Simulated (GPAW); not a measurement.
# TiSi2 (P6/mmm) in GPAW: convergence with bands over the usual count

Aim: find how far bands over the usual count must go before the results for TiSi2 settle, at PBE. This setting moves, with any that are tied to it; all else stays.

All numbers are computed with GPAW 26.7.0; they aren't measurements. Logs are shortened: lines on timing, memory, paths and dates and some standing lists are left out, and cuts for length are marked. The log counts tension as positive stress, the text compression.

### 1 The structure

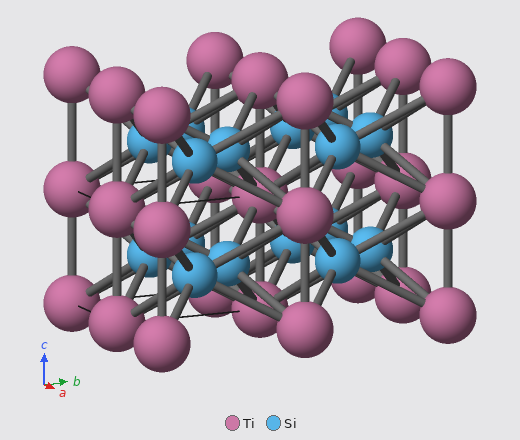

The structure, seen slightly off an axis (titanium pink, silicon blue).

The cell was built by a generator and needn't be a form met in nature.

### 2 With bands over the usual count 0.72

Contents of run.py:

```python
from ase.dft.bandgap import bandgap
from ase.io import read, write
from ase.units import GPa
from gpaw import GPAW, PW

atoms = read('TiSi2.xyz')

calc = GPAW(mode=PW(600),
            xc='PBE',
            kpts={'size': (5, 5, 8), 'gamma': True},
            occupations={'name': 'fermi-dirac', 'width': 0.05},
            nbands=16,
            convergence={'density': 1e-05, 'energy': 1e-05},
            maxiter=100,
            txt='gpaw.txt')
atoms.calc = calc
energy = atoms.get_potential_energy()
forces = atoms.get_forces()
stress = atoms.get_stress()
calc.write('gs.gpw')
write('result.traj', atoms)
print(f'Energy: {energy:.6f} eV')
print('Forces (eV/A):')
print(forces.round(4))
print('Stress (GPa):', (stress / GPa).round(3))
print('Fermi level:', round(calc.get_fermi_level(), 4), 'eV')
print(f'Gap: {bandgap(calc)[0]:.4f} eV, direct: {bandgap(calc, direct=True)[0]:.4f} eV')
```

Contents of TiSi2.xyz:

```xyz
3
Lattice="4.3746402718 0.0000000000 0.0000000000 -2.1873201359 3.7885496078 0.0000000000 0.0000000000 0.0000000000 2.5610100000" Properties=species:S:1:pos:R:3 pbc="T T T"
Ti     0.0000000000      0.0000000000      0.0000000000
Si    -0.0000000002      2.5256997387      1.2805050000
Si     2.1873201361      1.2628498691      1.2805050000
```

Potentials or basis: GPAW PAW data sets (gpaw-data 1.2.1), pw.

Started as:

```sh
$ OMP_NUM_THREADS=1 python run.py
```

gpaw.txt:

```text
__  _  _
 | _ |_)|_||  |
 |__||  | ||/\| - 26.7.0

Input parameters:
  mode=PW(ecut=600.0),
  convergence={'density': 1e-05, 'energy': 1e-05},
  kpts=MonkhorstPack(size=(5, 5, 8), gamma=True),
  maxiter=100,
  nbands=16,
  occupations=Occupations(name='fermi-dirac', width=0.05),
  xc=XC(name='PBE')

Diagonalizing LCAO Hamiltonian
Converting LCAO to pw mode

         Si
             Si

       Ti

Atoms  # Å, Bohr magnetons
|   | symbol |         x |        y |        z |    initial magnetic moments |
|---|--------|-----------|----------|----------|-----------------------------|
| 0 |     Ti |  0.000000 | 0.000000 | 0.000000 | ( 0.0000,  0.0000,  0.0000) |
| 1 |     Si | -0.000000 | 2.525700 | 1.280505 | ( 0.0000,  0.0000,  0.0000) |
| 2 |     Si |  2.187320 | 1.262850 | 1.280505 | ( 0.0000,  0.0000,  0.0000) |

Unit cell  # Å
| periodic |         x |        y |        z |  lengths |     angles |
|----------|-----------|----------|----------|----------|------------|
|      yes |  4.374640 | 0.000000 | 0.000000 | 4.374640 |  90.000000 |
|      yes | -2.187320 | 3.788550 | 0.000000 | 4.374640 |  90.000000 |
|      yes |  0.000000 | 0.000000 | 2.561010 | 2.561010 | 120.000000 |

Number of symmetries: 24
Symmetry operations  # r_c * U_cc + t_c -> r_c
|    | kind |            matrix            |
|----|------|------------------------------|
|  0 |  σ   |  1, 1, 0,  0,-1, 0,  0, 0, 1 |
|  1 |  C2  |  1, 1, 0,  0,-1, 0,  0, 0,-1 |
|  2 |  C6  |  1, 1, 0, -1, 0, 0,  0, 0, 1 |
|  3 |  S6  |  1, 1, 0, -1, 0, 0,  0, 0,-1 |
|  4 |  E   |  1, 0, 0,  0, 1, 0,  0, 0, 1 |
|  5 |  σ   |  1, 0, 0,  0, 1, 0,  0, 0,-1 |
|  6 |  σ   |  1, 0, 0, -1,-1, 0,  0, 0, 1 |
|  7 |  C2  |  1, 0, 0, -1,-1, 0,  0, 0,-1 |
|  8 |  σ   |  0, 1, 0,  1, 0, 0,  0, 0, 1 |
|  9 |  C2  |  0, 1, 0,  1, 0, 0,  0, 0,-1 |
| 10 |  C3  |  0, 1, 0, -1,-1, 0,  0, 0, 1 |
| 11 |  S3  |  0, 1, 0, -1,-1, 0,  0, 0,-1 |
| 12 |  C6  |  0,-1, 0,  1, 1, 0,  0, 0, 1 |
| 13 |  S6  |  0,-1, 0,  1, 1, 0,  0, 0,-1 |
| 14 |  σ   |  0,-1, 0, -1, 0, 0,  0, 0, 1 |
| 15 |  C2  |  0,-1, 0, -1, 0, 0,  0, 0,-1 |
| 16 |  σ   | -1, 0, 0,  1, 1, 0,  0, 0, 1 |
| 17 |  C2  | -1, 0, 0,  1, 1, 0,  0, 0,-1 |
| 18 |  C2  | -1, 0, 0,  0,-1, 0,  0, 0, 1 |
| 19 |  i   | -1, 0, 0,  0,-1, 0,  0, 0,-1 |
| 20 |  C3  | -1,-1, 0,  1, 0, 0,  0, 0, 1 |
| 21 |  S3  | -1,-1, 0,  1, 0, 0,  0, 0,-1 |
| 22 |  σ   | -1,-1, 0,  0, 1, 0,  0, 0, 1 |
| 23 |  C2  | -1,-1, 0,  0, 1, 0,  0, 0,-1 |

BZ-sampling:
  Number of BZ points: 200
  Number of IBZ points: 25

  Monkhorst-Pack size: [5, 5, 8]
  Monkhorst-Pack shift: [0.0, 0.0, 0.0625]

K-points  # in reciprocal-cell coordinates
|     |                                coordinates |     weight |
|-----|--------------------------------------------|------------|
|   0 | (  0.00000000,   0.00000000,   0.00000000) | 0.00500000 |
|   1 | (  0.00000000,   0.00000000,   0.12500000) | 0.01000000 |
|   2 | (  0.00000000,   0.00000000,   0.25000000) | 0.01000000 |
|   3 | (  0.00000000,   0.00000000,   0.37500000) | 0.01000000 |
|   4 | (  0.00000000,   0.00000000,   0.50000000) | 0.00500000 |
|   5 | (  0.20000000,   0.00000000,   0.00000000) | 0.03000000 |
|   6 | (  0.20000000,   0.00000000,   0.12500000) | 0.06000000 |
|   7 | (  0.20000000,   0.00000000,   0.25000000) | 0.06000000 |
|   8 | (  0.20000000,   0.00000000,   0.37500000) | 0.06000000 |
|   9 | (  0.20000000,   0.00000000,   0.50000000) | 0.03000000 |
| ... |                                            |            |
|  24 | (  0.40000000,   0.40000000,   0.50000000) | 0.03000000 |

Plane wave coefficients: 1434
Cutoff: 600.0 eV

Spin-components: 1 (collinear spins)
Bands:           16
Projectors:      16
Spin-degeneracy: 2
Datatype:        complex128

Parallelization:
  kpt:    1
  domain: 1
  band:   1

Density:
  Valence electrons: 20.0
  Components: 1
  Grid points: [25 25 15]
  Charge: 0.0  # |e|

Potential:
  Grid points: [25 25 15]

species:
  Ti:
    name:    Titanium
    Z:       22.0
    valence: 12
    core:    10
    charge:  0.0  # [|e|]
    compensation charges:
      type: gauss
      rc: 0.38  # [Å]
      lmax: 2
    cutoffs:
      filter: 2.23  # [Å]
      core: 1.02  # [Å]
    projectors
    | kind |    occ | energy [eV] | rcut [Å] |
    |------|--------|-------------|----------|
    |   3s |  2.000 |     -62.623 |    1.270 |
    |   4s |  2.000 |      -4.466 |    1.270 |
    |   3p |  6.000 |     -38.862 |    1.058 |
    |   4p |  0.000 |      -1.466 |    1.058 |
    |   3d |  2.000 |      -4.258 |    1.058 |
    |    d |        |      22.953 |    1.058 |

    Using partial waves for Ti as LCAO basis

  Si:
    name:    Silicon
    Z:       14.0
    valence: 4
    core:    10
    charge:  0.0  # [|e|]
    compensation charges:
      type: gauss
      rc: 0.33  # [Å]
      lmax: 2
    cutoffs:
      filter: 1.86  # [Å]
      core: 2.06  # [Å]
    projectors
    | kind |    occ | energy [eV] | rcut [Å] |
    |------|--------|-------------|----------|
    |   3s |  2.000 |     -10.812 |    1.058 |
    |   3p |  2.000 |      -4.081 |    1.058 |
    |    s |        |      16.399 |    1.058 |
    |    p |        |      23.130 |    1.058 |
    |    d |        |       0.000 |    1.058 |

    Using partial waves for Si as LCAO basis

Reference energy: -38996.702782  # eV

eigensolver:
  PPCG
  Converge bands: occupied
  niter=2

density mixing:
  MSR1-Mixer
  Pratt-step length: 0.05
  Maximum mixing coefficient: 0.75
  Old densities: 10
  SVD Regularization: 0.005
  Good broyden scale: 1.0
  Trust region scale: 1.0
  Backstep threshold: 4.0
  History deletion threshold: 6.0
  Fourier metric: weight=20.0, sigma=0.015

occupation numbers:
  Fermi-Dirac:
    width: 0.0500  # eV

poisson solver:
  ecut: 4800.0  # eV

xc functional:
  name: PBE with 2 nearest neighbor stencil

convergence criteria:
- Maximum integral of absolute [dens]ity change: 1e-05 electrons / valence electron
- Maximum [total energy] change in last 3 cyles: 1e-05 eV / valence electron
- Maximum integral of absolute [eigenst]ate change: 4e-08 eV^2 / valence electron
maximum number of iterations: 100

SCF iterations
|iter     | |      energy | eigst |  dens |
|---------|-|-------------|-------|-------|
|iter:   1| |  -18.363059 | +0.41 |       |
|iter:   2| |  -18.359192 | -1.88 | -1.24 |
|iter:   3| |  -18.427203 | -1.11 | -1.27 |
|iter:   4| |  -18.346844 | -0.92 | -1.42 |
|iter:   5| |  -18.254040 | -1.52 | -1.51 |
|iter:   6| |  -18.256197 | -2.52 | -2.20 |
|iter:   7| |  -18.255406 | -3.51 | -2.55 |
|iter:   8| |  -18.255422 | -4.84 | -3.50 |
|iter:   9| |  -18.255420c| -6.36 | -4.09 |
|iter:  10| |  -18.255420c| -7.24 | -4.90 |
|iter:  11| |  -18.255420c| -8.23c| -5.53c|

Converged in 11 steps
Energy contributions relative to reference atoms: (reference = -38996.702782)

Energy contributions:
  Kinetic:          16.730198
  Coulomb:         -12.018527
  Zero:             -0.072062
  External:          0.000000
  Xc:              -22.888945
  Entropy:          -0.012168
  Spinorbit:         0.000000
  ----------------------------
  Free energy:     -18.261504
  Extrapolated:    -18.255420

dipole moment: (-6.935696, -12.012978, -8.120616)  # |e|*Ang

Fermi level: 10.198
Eigenvalues  # (at kpt = [0.000, 0.000, 0.000])
| band index |      eig [eV] | occ [0-2] |
|------------|---------------|-----------|
|          0 |       -46.558 |     2.000 |
|        ... |               |           |
|          3 |       -22.233 |     2.000 |
|          4 |        -3.046 |     2.000 |
|          5 |         4.909 |     2.000 |
|          6 |         4.909 |     2.000 |
|          7 |         5.056 |     2.000 |
|          8 |         8.511 |     2.000 |
|          9 |         9.165 |     2.000 |
|         10 |         9.165 |     2.000 |
|         11 |        13.030 |     0.000 |
|         12 |        13.030 |     0.000 |
|         13 |        13.527 |     0.000 |
|         14 |        13.527 |     0.000 |
|         15 |        15.922 |     0.000 |

No gap
No difference between direct/indirect transitions

Forces  # eV/Ang
|        x |        y |       z |
|----------|----------|---------|
|  0.00000 |  0.00000 | 0.00000 |  # Ti   0
|  0.00000 |  0.00000 | 0.00000 |  # Si   1
| -0.00000 | -0.00000 | 0.00000 |  # Si   2

Stress tensor  # eV/Ang^3
|         x |         y |        z |
|-----------|-----------|----------|
| -0.002041 |  0.000000 | 0.000000 |
|  0.000000 | -0.002041 | 0.000000 |
|  0.000000 |  0.000000 | 0.001483 |

# Writing to gs.gpw (mode='')
```

Wall time 9.4 s (1 thread of Arm Neoverse V2, shared host); peak memory 0.15 GiB.

What came out:

```yaml
Free_energy: -18.2615 eV
Pressure: 0.1 GPa
Band_gap_on_the_k_mesh: none (metal or under the smearing width)
```

### 3 With bands over the usual count 0.8

run.py: that of step 2 with these lines changed.

```diff
@@ -11,3 +11,3 @@
             occupations={'name': 'fermi-dirac', 'width': 0.05},
-            nbands=16,
+            nbands=17,
             convergence={'density': 1e-05, 'energy': 1e-05},
```

TiSi2.xyz is that of step 2.

Potentials or basis: GPAW PAW data sets (gpaw-data 1.2.1), pw.

Started as:

```sh
$ OMP_NUM_THREADS=1 python run.py
```

Run time: 9 s. Hardware: 1 thread of Arm Neoverse V2, shared host; peak memory 0.15 GiB.

Results (log left out):

| Item | Value |
| --- | --- |
| Free energy | -18.2615 eV |
| Pressure | 0.1 GPa |
| Band gap on the k mesh | none (metal or under the smearing width) |

### 4 With bands over the usual count 0.9

run.py: that of step 3 with these lines changed.

```diff
@@ -11,3 +11,3 @@
             occupations={'name': 'fermi-dirac', 'width': 0.05},
-            nbands=17,
+            nbands=19,
             convergence={'density': 1e-05, 'energy': 1e-05},
```

TiSi2.xyz is that of step 3.

Started as:

```sh
$ OMP_NUM_THREADS=1 python run.py
```

Run time: 10 s. Hardware: 1 thread of Arm Neoverse V2, shared host; peak memory 0.15 GiB.

It converged, with:

| Quantity | Value |
| --- | --- |
| Free energy | -18.2615 eV |
| Pressure | 0.1 GPa |
| Band gap on the k mesh | none (metal or under the smearing width) |

### 5 With bands over the usual count 1

run.py: that of step 4 with these lines changed.

```diff
@@ -11,3 +11,3 @@
             occupations={'name': 'fermi-dirac', 'width': 0.05},
-            nbands=19,
+            nbands=21,
             convergence={'density': 1e-05, 'energy': 1e-05},
```

TiSi2.xyz is that of step 4.

Started as:

```sh
$ OMP_NUM_THREADS=1 python run.py
```

Wall time 12 s (1 thread of Arm Neoverse V2, shared host); peak memory 0.15 GiB.

The run converged. Its results:

| Item | Value |
| --- | --- |
| Free energy | -18.2615 eV |
| Pressure | 0.1 GPa |
| Band gap on the k mesh | none (metal or under the smearing width) |

### 6 With bands over the usual count 1.3

run.py: that of step 5 with these lines changed.

```diff
@@ -11,3 +11,3 @@
             occupations={'name': 'fermi-dirac', 'width': 0.05},
-            nbands=21,
+            nbands=28,
             convergence={'density': 1e-05, 'energy': 1e-05},
```

TiSi2.xyz is that of step 5.

Potentials or basis: GPAW PAW data sets (gpaw-data 1.2.1), pw.

Started as:

```sh
$ OMP_NUM_THREADS=1 python run.py
```

Wall time 14 s (1 thread of Arm Neoverse V2, shared host); peak memory 0.16 GiB.

The run converged. Its results:

```
Free energy            : -18.2615 eV
Pressure               : 0.1 GPa
Band gap on the k mesh : none (metal or under the smearing width)
```

### 7 With bands over the usual count 1.7

run.py: that of step 6 with these lines changed.

```diff
@@ -11,3 +11,3 @@
             occupations={'name': 'fermi-dirac', 'width': 0.05},
-            nbands=28,
+            nbands=36,
             convergence={'density': 1e-05, 'energy': 1e-05},
```

TiSi2.xyz is that of step 6.

Started as:

```sh
$ OMP_NUM_THREADS=1 python run.py
```

Run time: 20 s. Hardware: 1 thread of Arm Neoverse V2, shared host; peak memory 0.16 GiB.

Results (log left out):

* Free energy: -18.2615 eV
* Pressure: 0.1 GPa
* Band gap on the k mesh: none (metal or under the smearing width)

### 8 With bands over the usual count 2.5

run.py: that of step 7 with these lines changed.

```diff
@@ -11,3 +11,3 @@
             occupations={'name': 'fermi-dirac', 'width': 0.05},
-            nbands=36,
+            nbands=53,
             convergence={'density': 1e-05, 'energy': 1e-05},
```

TiSi2.xyz is that of step 7.

Started as:

```sh
$ OMP_NUM_THREADS=1 python run.py
```

Run time: 31 s. Hardware: 1 thread of Arm Neoverse V2, shared host; peak memory 0.17 GiB.

It converged, with:

```yaml
Free_energy: -18.2615 eV
Pressure: 0.1 GPa
Band_gap_on_the_k_mesh: none (metal or under the smearing width)
```

### 9 Result

```csv
bands over the usual count,"energy less the tightest run, at zero smearing (meV/atom)",SCF cycles,CPU time (s),peak memory (GiB)
0.72,0.00,11,9.4,0.15
0.8,0.00,10,9,0.15
0.9,0.00,10,10,0.15
1,0.00,11,12,0.15
1.3,0.00,10,14,0.16
1.7,0.00,11,20,0.16
2.5,0.00,12,31,0.17
```

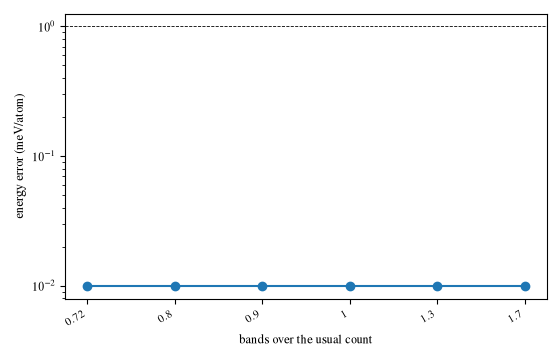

Size of the energy error against the tightest run, which is left out; errors under 0.01 meV/atom are drawn at 0.01, and the dashed line marks 1 meV/atom.

Against the tightest run, the energy stays within 1 meV/atom from 0.72 on. The tightest run that finished is the yardstick and may itself not be fully converged.
